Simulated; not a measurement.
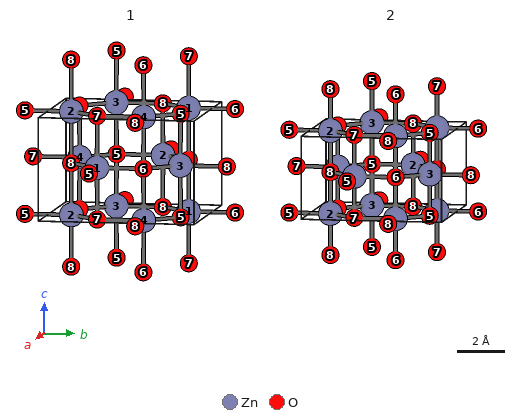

Two geometries of solid ZnO (a generated structure, set up in I4/mcm) (coarse preliminary run), drawn at one scale. One is the start of a relaxation, the other its converged end. The picture is a ball-and-stick view of the conventional cell (2 times the calculation's cell), seen slightly off an axis. Lengths and directions refer to the drawn axes.

All numbers below come from DFT PBE, scalar-relativistic, plane waves, PAW. Settings: plane-wave cutoff 420 eV; k-point mesh 6 × 6 × 6; occupations gaussian; smearing width 0.1 eV; no spin polarisation; cell and atoms relaxed; force threshold 0.04 eV/Å; at most 70 steps.

### Which one is relaxed?

Structure 1 is the relaxed one. The largest moves relative to the cell, 0.036 Å, are those of Zn1, Zn2, Zn3 and Zn4. Zn1 goes along [−1 −1 0]. By element the largest moves are Zn 0.036 Å, O 0.019 Å. The drawn cell changes as follows: a = b 6.170 → 6.840 Å (+10.9 %), c 3.615 → 4.515 Å (+24.9 %); the volume changes by +53.5 %. Some distances before and after: Zn1–O7 1.808 → 2.257 Å, Zn1–O5 1.807 → 2.043 Å, Zn1–O8 1.807 → 1.948 Å. The space group stays I4/mcm (No. 140). The energy falls by 11.573 eV per cell of the calculation in 10 accepted moves (13 points after the start). The largest force component goes from 2.2 to 0.0013 eV/Å. Pressure: 142.34 GPa at the start and 0.06 GPa at the end. The SCF was repeated 3 times at an unchanged geometry on a basis and grid sized afresh for the cell, which shifted the energy by 0.844 eV per cell of the calculation at most. Cost: 110 s on 1 thread of Arm Neoverse V2 (shared host), peak memory 0.42 GiB.
